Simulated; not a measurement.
## Band-structure calculation, with input and output: MgO (part 2 of 2)

MgO (P6₃mc, 4 atoms in the cell); DFT, HSE06, plane waves, PAW, no spin polarisation; cutoff 420 eV, 6×6×4 k-mesh, fixed occupations. The structure was built on a prototype by a generator. The geometry comes from this level: r2SCAN (a point of a series of strains). It belongs to a series of runs on one base structure; here: hydrostatic strain +2.5%.

Geometry of the input (Å; fractional positions):
```
3.3704  0.0000  0.0000
-1.6852  2.9189  0.0000
0.0000  0.0000  5.1602
Mg 0.3333  0.6667  -0.0089
Mg 0.6667  0.3333  0.4911
O  0.3333  0.6667  0.3839
O  0.6667  0.3333  0.8839
```

File bands.tsv:
```
# k_distance	band_0	band_1	band_2	band_3	band_4	band_5	band_6	band_7	band_8	band_9	band_10	band_11	band_12	band_13	band_14	band_15	band_16	band_17	band_18	band_19	band_20
# fermi_ev = 3.138365
# lock_threshold_ev = 1e-6
# [0, 0, 0] at k_distance = 0.000000
# [0.5, 0, 0] at k_distance = 1.076304
# [0.3333333333, 0.3333333333, 0] at k_distance = 1.697708
# [0, 0, 0.5] at k_distance = 3.081624
# [0.5, 0, 0.5] at k_distance = 4.157927
# [0.3333333333, 0.3333333333, 0.5] at k_distance = 4.779332
# levels_relative_to = fermi_ev
# free_energy_ev = -4988.224782
# largest_residual_norms_ev = 5.396e-5 6.398e-5 1.476e-4 1.477e-4 1.805e-4 1.728e-4 2.717e-4 2.734e-4 4.632e-4 4.185e-4 7.522e-4 8.067e-4 8.311e-4 8.204e-4 1.074e-3 1.083e-3 1.393e-3 1.231e-3 1.121e-3 1.226e-3 1.862e-3
0.000000	-76.425338	-76.422341	-41.360307	-41.323990	-41.319504	-41.319504	-41.313102	-41.313102	-17.457909	-16.737687	-3.195429	-0.672573	-0.672573	-0.339905	-0.339905	0.000000	4.734707	9.812422	11.676537	15.651954	15.651954
1.076304	-76.423185	-76.422196	-41.347607	-41.338549	-41.337548	-41.331454	-41.325914	-41.316779	-16.857787	-16.636760	-2.990682	-2.157488	-1.692215	-1.213903	-0.777727	-0.463256	9.270008	9.473287	10.580795	12.194310	14.439201
1.697708	-76.422546	-76.422546	-41.341270	-41.341270	-41.333593	-41.332556	-41.332556	-41.322653	-16.703378	-16.703378	-2.618896	-1.889426	-1.889426	-1.255610	-1.163190	-1.163190	9.836646	9.839254	11.566820	11.566820	14.547259
3.081624	-76.423850	-76.423850	-41.342145	-41.342145	-41.316299	-41.316299	-41.316299	-41.316299	-17.108187	-17.108187	-1.934959	-1.934959	-0.510233	-0.510233	-0.510233	-0.510233	7.228695	7.228695	14.495236	14.495236	16.106411
4.157927	-76.422697	-76.422697	-41.350307	-41.350307	-41.327218	-41.327218	-41.321341	-41.321341	-16.740319	-16.740319	-3.043275	-3.043275	-0.858639	-0.858639	-0.686865	-0.686865	8.808038	8.808038	12.253480	12.253480	14.942488
4.779332	-76.422553	-76.422553	-41.349275	-41.349275	-41.328120	-41.328120	-41.324494	-41.324494	-16.694828	-16.694828	-2.547957	-2.547957	-2.001554	-2.001554	-0.377230	-0.377230	9.981545	9.981545	11.344054	11.344054	14.090461
```

File rho_z.tsv:
```
# z_ang	rho[e/angstrom^3]
# format = dft-planar-average/11
# lattice	3.370422616	0.000000000	0.000000000
# lattice	-1.685211308	2.918871607	0.000000000
# lattice	0.000000000	0.000000000	5.160225571
# sites	4
# site	12	-0.000000000	1.945914405	-0.045981845
# site	12	1.685211308	0.972957202	2.534130940
# site	8	-0.000000000	1.945914405	1.981066435
# site	8	1.685211308	0.972957202	4.561179220
0.000000	1.529974e0
0.143340	1.146338e0
0.286679	6.474049e-1
0.430019	2.840859e-1
0.573358	1.234445e-1
0.716698	8.152979e-2
0.860038	8.083492e-2
1.003377	9.856534e-2
1.146717	1.347903e-1
1.290056	1.958595e-1
1.433396	2.948605e-1
1.576736	4.405644e-1
1.720075	6.071177e-1
1.863415	7.503734e-1
2.006754	8.832125e-1
2.150094	1.084769e0
2.293434	1.371513e0
2.436773	1.591068e0
2.580113	1.529974e0
2.723452	1.146338e0
2.866792	6.474049e-1
3.010132	2.840859e-1
3.153471	1.234445e-1
3.296811	8.152979e-2
3.440150	8.083492e-2
3.583490	9.856534e-2
3.726830	1.347903e-1
3.870169	1.958595e-1
4.013509	2.948605e-1
4.156848	4.405644e-1
4.300188	6.071177e-1
4.443528	7.503734e-1
4.586867	8.832125e-1
4.730207	1.084769e0
4.873546	1.371513e0
5.016886	1.591068e0
```

File v_z.tsv:
```
# z_ang	v_es[eV]	v_tot[eV]
# format = dft-planar-average/11
# xc	hse06
# density_cutoff_ev	1680
# datasets	Mg=:simpson_from_first_knot:soft:fock:shift=0	O=:simpson_from_first_knot:soft:fock:shift=0
# lattice	3.370422616	0.000000000	0.000000000
# lattice	-1.685211308	2.918871607	0.000000000
# lattice	0.000000000	0.000000000	5.160225571
# sites	4
# site	12	-0.000000000	1.945914405	-0.045981845
# site	12	1.685211308	0.972957202	2.534130940
# site	8	-0.000000000	1.945914405	1.981066435
# site	8	1.685211308	0.972957202	4.561179220
0.000000	-3.627600e0	-1.226788e1
0.143340	-1.721120e0	-9.669918e0
0.286679	3.891437e-1	-6.780869e0
0.430019	2.763932e0	-3.640666e0
0.573358	4.831263e0	-9.320570e-1
0.716698	6.320679e0	7.308754e-1
0.860038	7.318865e0	1.689243e0
1.003377	7.997368e0	2.159033e0
1.146717	8.363232e0	2.120618e0
1.290056	8.122422e0	1.390585e0
1.433396	6.664774e0	-6.200312e-1
1.576736	4.596749e0	-3.266971e0
1.720075	2.448359e0	-6.012875e0
1.863415	2.565824e-1	-8.695277e0
2.006754	-1.857064e0	-1.124275e1
2.150094	-3.685143e0	-1.325625e1
2.293434	-4.808833e0	-1.430834e1
2.436773	-4.879045e0	-1.405607e1
2.580113	-3.627600e0	-1.226788e1
2.723452	-1.721120e0	-9.669918e0
2.866792	3.891437e-1	-6.780869e0
3.010132	2.763932e0	-3.640666e0
3.153471	4.831263e0	-9.320570e-1
3.296811	6.320679e0	7.308754e-1
3.440150	7.318865e0	1.689243e0
3.583490	7.997368e0	2.159033e0
3.726830	8.363232e0	2.120618e0
3.870169	8.122422e0	1.390585e0
4.013509	6.664774e0	-6.200312e-1
4.156848	4.596749e0	-3.266971e0
4.300188	2.448359e0	-6.012875e0
4.443528	2.565824e-1	-8.695277e0
4.586867	-1.857064e0	-1.124275e1
4.730207	-3.685143e0	-1.325625e1
4.873546	-4.808833e0	-1.430834e1
5.016886	-4.879045e0	-1.405607e1
```

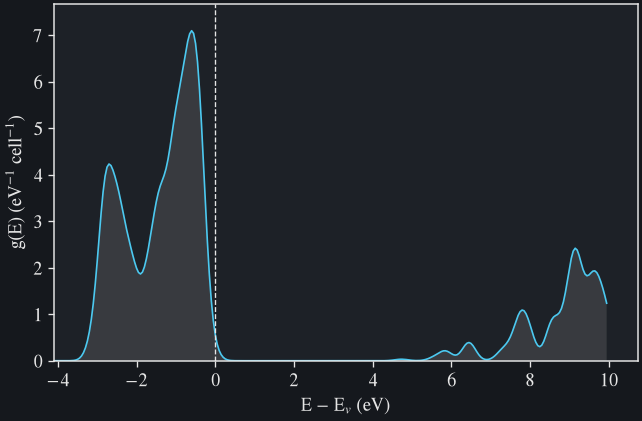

*Density of states (the curve is built from the levels of the k mesh with Gaussians 0.4 eV wide, which also blur the band edges), with energies from the valence-band top.*

There is a gap of 4.73 eV on the k-point mesh. Small ripples come from the finite k-point mesh.

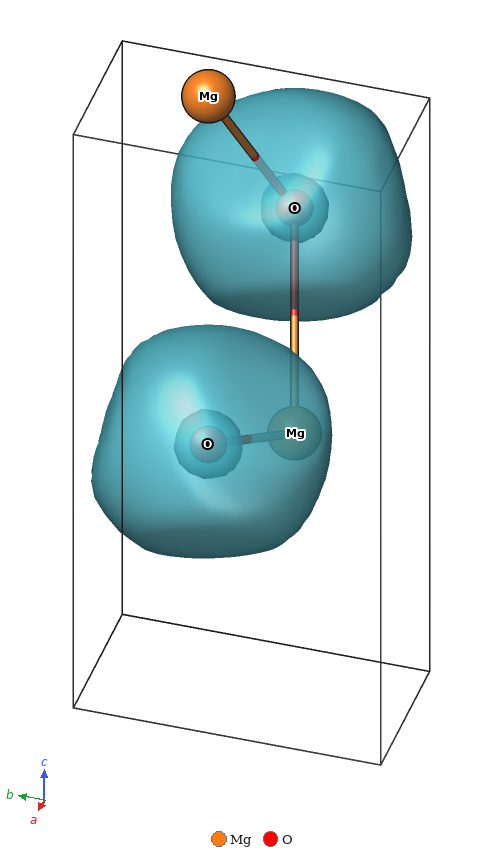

*Isosurface of the electron localisation function at 0.6 (cyan), seen at an oblique angle. Core shells and regions of very low density are left out. Sticks mark near contacts. The outline is the cell set on symmetry axes.*

Values along some short contacts: Mg–O (2.02 Å): the ELF is about 0.35 at the midpoint. The plotted fields are those of the smooth pseudo-waves, so they aren't physical inside the PAW spheres.

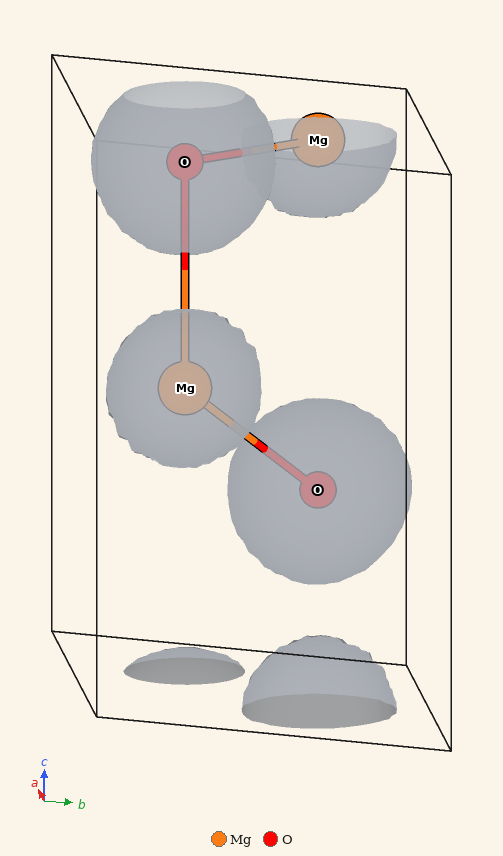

*Isosurface of the valence charge density (pseudo) at 0.8 e/Å³ (grey), seen at an oblique angle. Sticks mark near contacts. The outline is the cell set on symmetry axes.*

At this value the density breaks into separate islands; it holds about 80 % of the electrons treated as valence (semicore included). It is pinched off along the Mg–O (2.02 Å) contacts. On the grid the lowest density along these lines, outside the cores, is 0.34 e/Å³ (Mg–O, 2.02 Å).

Results in brief:

- outcome: converged
- space group (tolerance 0.01 Å): P6₃mc (186)
- electrons treated: 32
- free energy: −4988.2248 eV
- Fermi energy: 3.138 eV
- gap on the k-point mesh: 4.73 eV
- pressure: −8.08 GPa
- largest force (length of the vector): 0.006 eV/Å
- hardware: 2 threads of Arm Neoverse N1, 16 GiB of memory available, shared host
- wall time: 71 s (CPU time 2.3 min)
- peak memory: 1.1 GiB

Warnings of the run: the exchange loop's threshold is looser than advised for the stress; the SCF threshold is looser than advised for the printed stress. The cell is under a tension of 8.1 GPa at this level, so it is not at its volume of zero pressure.
